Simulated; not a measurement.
**SrTiO₃: density, localisation and related maps**

Input

```
crystal:
  lattice:
    - [3.9068515016, 0.0, 0.0]
    - [0.0, 3.9068515016, 0.0]
    - [0.0, 0.0, 3.8287144715]
  atoms:
    - { symbol: Sr, position: [0.0, 0.0, 0.0] }
    - { symbol: Ti, position: [0.5, 0.5, 0.5] }
    - { symbol: O, position: [0.5, 0.5, 0.0] }
    - { symbol: O, position: [0.5, 0.0, 0.5] }
    - { symbol: O, position: [0.0, 0.5, 0.5] }
kpoints:
  mp_grid: { grid: [6, 6, 6] }
  band_path:
    path: [[0.0, 0.0, 0.0], [0.0, 0.5, 0.0], [0.5, 0.5, 0.0], [0.5, 0.5, 0.5]]
    npoints: 1
hamiltonian:
  xc: pbe
scf:
  occupations: { method: fermi_dirac, width: 0.02 }
  n_extra_bands: 5
output:
  forces: true
  stress: true
  eigenvalues: true
  write_density: true
  write_potential: true
  elf: true
  volumetric_format: npy
```

Command:

```sh
dft run input.yaml --threads 2 --pin off --max-ram 29491MiB --backend cpu --events-out ev --progress --plain --runs-dir out
```

Below, planes, directions and counts refer to the conventional cell (a = 3.91 Å, b = 3.91 Å, c = 3.83 Å, α = 90.00°, β = 90.00°, γ = 90.00°).

Space group P4/mmm; started from the cubic perovskite prototype, which need not be the ambient phase; changed on purpose from its base cell (uniaxial z strain -2.0%); computed pressure about 8 GPa in this cell; computed without spin polarisation.

The calculation used DFT, PBE, plane waves, PAW.

The density is the valence pseudo-density of a PAW calculation; it isn't the true density close to the nuclei.

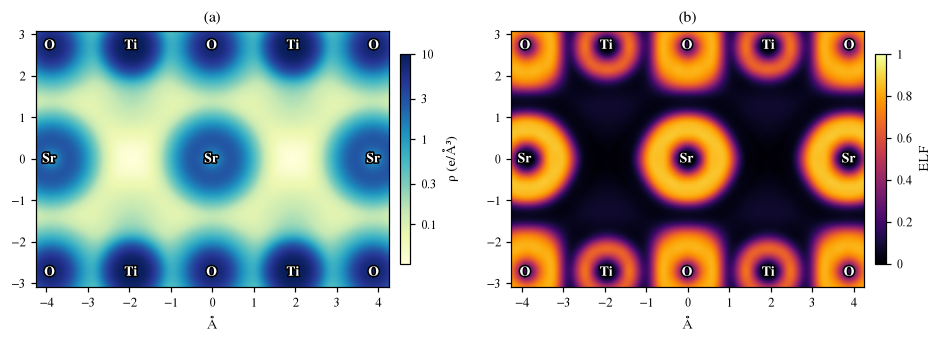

Figure 1. (a) valence pseudo-density; (b) electron localisation function on the (011̄) plane of the conventional cell.

### What does the map show?

- The plane passes through Sr, Ti and O nuclei.
- Sr–O (2.74 Å): ρ at the midpoint is about 0.15 e/Å³; the ELF is about 0.05 at the midpoint: an ionic contact with no shared pair.
- Between the atoms the lowest density in this plane is 0.03 e/Å³.
- The features right at Sr and Ti lie inside the PAW spheres, where the map follows smoothed inner orbitals and isn't to be read closely.

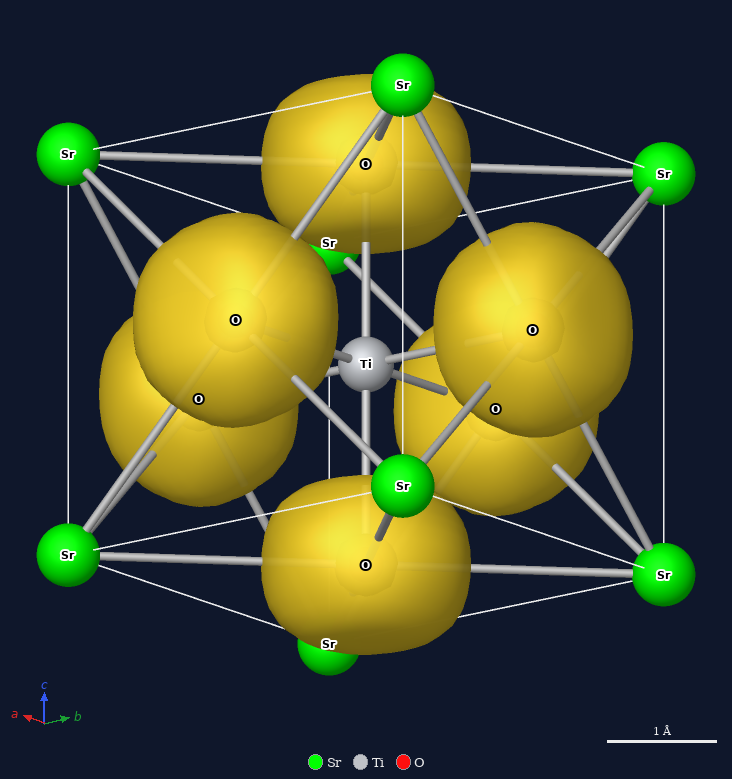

Figure 2. Isosurface of the electron localisation function at 0.6 (yellow), seen at an oblique angle. Core shells and regions of very low density are left out. Sticks mark near contacts.

### Identify the bonds, lone pairs and shells in this picture.

The surface consists of three regions wrapped around O (the valence shell of each), counted in one cell of 5 atoms. Regions shared between cells count once.


Ti–O (1.91 Å): the ELF peaks at about 0.85 in the valence shell of O, 0.6 Å from its nucleus, and is about 0.20 at the midpoint; no localised pair shows between them.

### Does the calculation make it a metal, or give it a gap?

It is gapped, with a Kohn–Sham gap of 1.9 eV on the k-point mesh, an upper bound to the gap of this method.

Run time: the PBE single point behind this (5 atoms in its input) took 1.8 s of wall time on 2 threads of AMD EPYC 7R13 (Zen 3), with a peak memory of 0.51 GiB. The host was shared with other jobs. The program was a development build.
